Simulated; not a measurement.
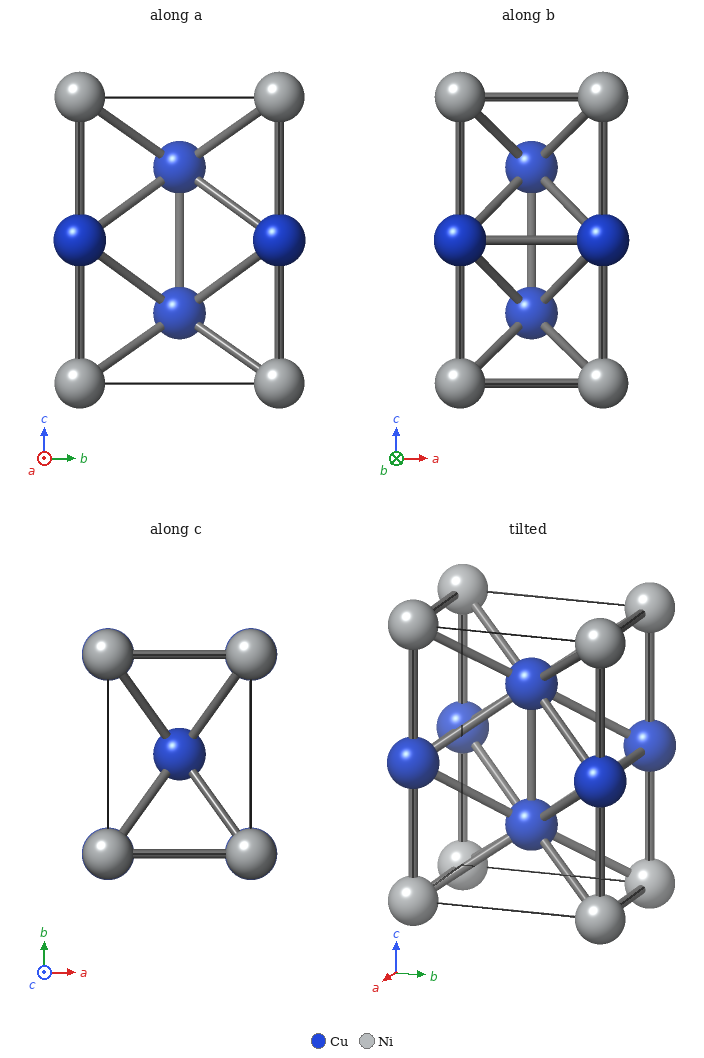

An orthographic ball-and-stick view of the structure, along the a axis, along the b axis, along the c axis and slightly off an axis. The lines enclose the conventional unit cell; boundary atoms appear with their images.

Lattice parameters: a = 2.603 Å, b = 3.632 Å, c = 5.211 Å, α = 90.00°, β = 90.00°, γ = 90.00°. Put a along x and b in the xy plane.

> Convert the drawing into a POSCAR file, with free fractional coordinates to two decimals.

```
Cu Ni
1.0
     2.603    0.000    0.000
     0.000    3.632    0.000
     0.000    0.000    5.211
Cu Ni
3 1
Direct
  0.50 0.50 0.25
  0.00 0.00 0.50
  0.50 0.50 0.75
  0.00 0.00 0.00
```

Starting structure: a structure type filled with these elements by a generator (whether the compound takes this form wasn't checked). It was relaxed at fixed volume with DFT PBE, scalar-relativistic, plane waves, PAW.

At this level of theory the cell isn't at rest (stretched, at -8 GPa), so its distances can differ from those at equilibrium, the more so the softer the solid.

Time and hardware: the PBE fixed-volume relaxation behind this (4 atoms in its input) took 93 s on one thread of AMD EPYC 9R45 (Zen 5), with a peak memory of 1 GiB. The host was shared, so the time is rough. The program was a development build.
